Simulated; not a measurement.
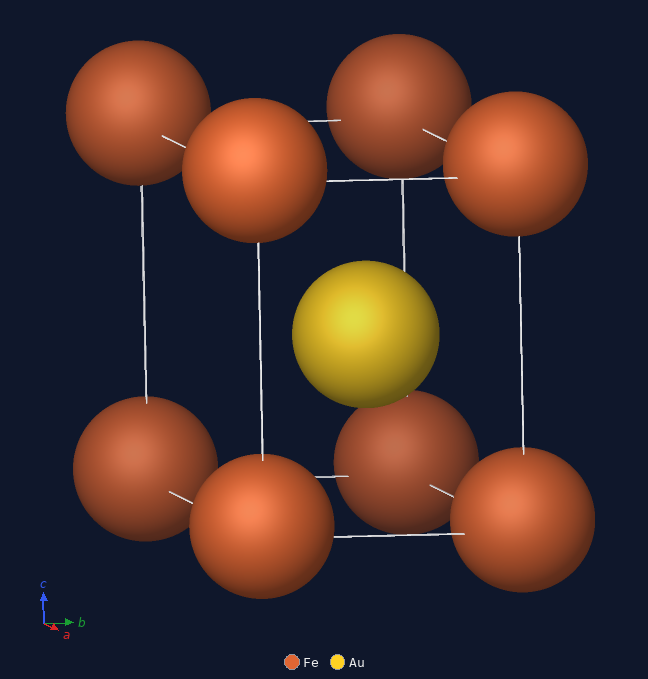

This spheres-only model is shown slightly off an axis. The parallelepiped is the simulation cell.

```yaml
crystal:
  lattice:
    - [2.96040, 0.08017, -0.07098]
    - [0.08017, 2.86272, -0.08055]
    - [-0.09212, -0.10455, 3.70865]
  atoms:
    - { symbol: Fe, position: [0.93384, 0.02009, 0.02340] }
    - { symbol: Au, position: [0.51674, 0.61768, 0.48450] }
```

Run with DFT, PAW plane waves, PBE0 and these settings: plane-wave cutoff 420 eV, 4×4×3 k-mesh, Fermi-Dirac smearing of 0.1 eV, collinear spins. The state is ferromagnetic.

Question: What charge does Bader's analysis assign to each element?

Answer: Fe +0.77 e; Au -0.77 e.

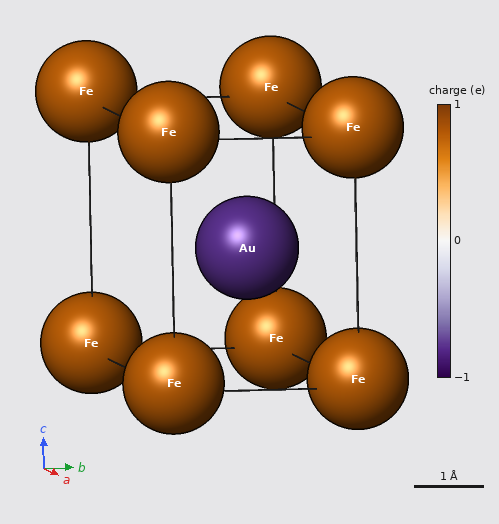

The atoms coloured by those charges.

Shown is a generated cell, made by substituting some atoms of a known structure, with the atoms shaken, as it stood before any relaxation. It was the input of a calculation with the program.

At this level of theory the cell isn't at rest (compressed, at 8 GPa and force components up to 1.0 eV/Å), so its distances can differ from those at equilibrium, the more so the softer the solid, and its magnetic state may change on relaxation.

The run behind this (2 atoms in its input) took 1.8 min of wall time on 2 threads (processor not recorded). The program was a development build.
